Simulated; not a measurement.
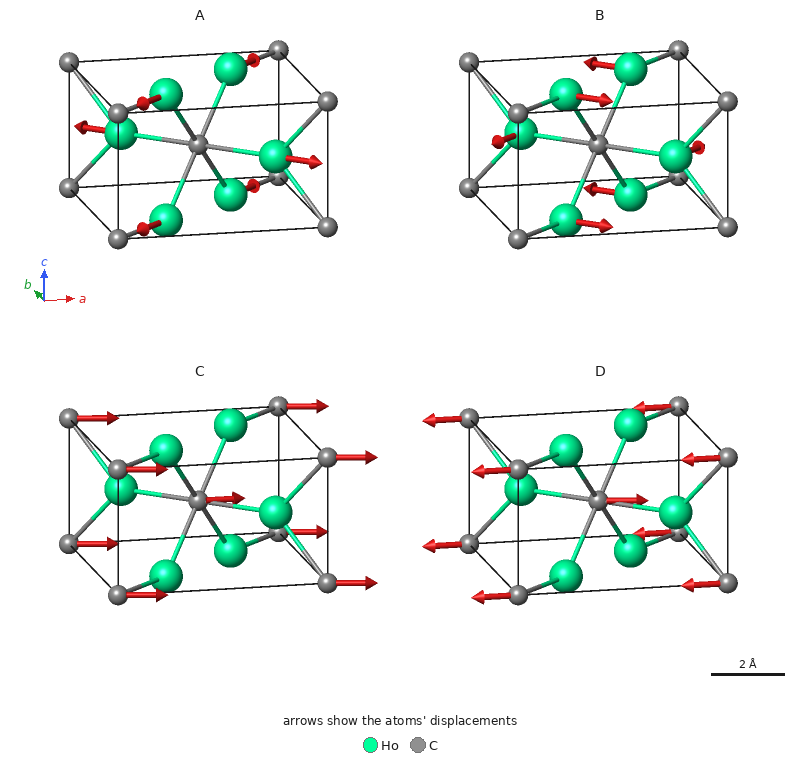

Four optical modes of solid Ho$_{2}$C (a generated structure) at the zone centre, in no order (one member of each degenerate set). Displacements are drawn as red arrows; their common scale and sign are arbitrary. Style: ball-and-stick. Shown: the cell of the calculation, slightly off an axis.

These are results of DFT PBE, scalar-relativistic, plane waves, PAW; 4f electrons in the core of a trivalent norm-conserving potential, not measurements. Set-up: plane-wave cutoff 690 eV; k-point mesh 6 × 6 × 10; occupations fermi dirac; smearing width 0.15 eV; no spin polarisation.

The frequencies depend somewhat on the k-mesh and the smearing.

Q: Order them from the lowest to the highest frequency (imaginary ones first).

A: B (15i cm⁻¹), A (176 cm⁻¹), C (284 cm⁻¹), D (372 cm⁻¹). B, B₁g: The C atoms stay at rest; atoms of one kind move against one another, with no net shift of their sublattice; the C–Ho bond lengths don't change to first order, so for these it is a bending, tilting or sliding motion. A, B₂g: The C atoms stay at rest; atoms of one kind move against one another, with no net shift of their sublattice; of the bonds it mainly stretches C–Ho, some lengthening while others shorten. C, E_u: The Ho atoms hardly move; the kinetic energy is shared as C 96 %, Ho 4 %. D, E_u: The Ho atoms hardly move; it stretches the C–Ho bonds (2.52 Å). The crystal is metallic in this run.

The PBE phonon run behind this needed 27 min of wall time on one thread of Arm Neoverse V2, with a peak memory of 2 GiB. Command: `dft run input.yaml --threads 1 --pin off --max-ram 2560MiB --backend cpu --events-out ev --progress --plain --runs-dir out`. The host was shared with other jobs. The program was a development build.
